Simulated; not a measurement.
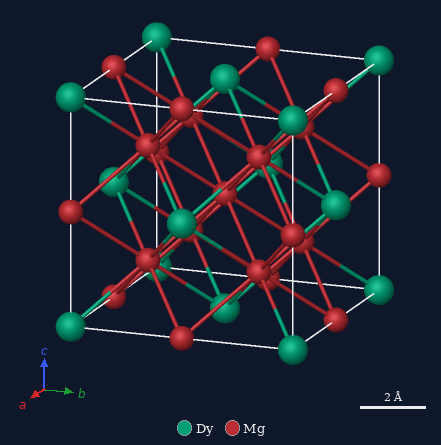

The figure gives a ball-and-stick picture of the atoms, viewed slightly off an axis. The edges of the conventional unit cell are marked.

Bonds shown: Dy–Mg up to 3.58 Å, Mg–Mg up to 3.44 Å (cut-off distances).

The composition is DyMg$_{3}$.

> Which textbook structure type do you recognise?

D0₃ (BiF₃ or Fe₃Al type).

> What kind of network do the bonds form?

The bonds build a three-dimensional framework.

The model was built from a structure type known for this compound. Earlier steps of the study may have refined or changed the cell and positions. It was run through an electronic-structure code as a DFT input.

Time and hardware: the PBE single point behind this (4 atoms in its input) took 2.8 s of wall time on 2 threads of Arm Neoverse V2, with a peak memory of 0.4 GiB. The host was shared with other jobs. The program was a development build.
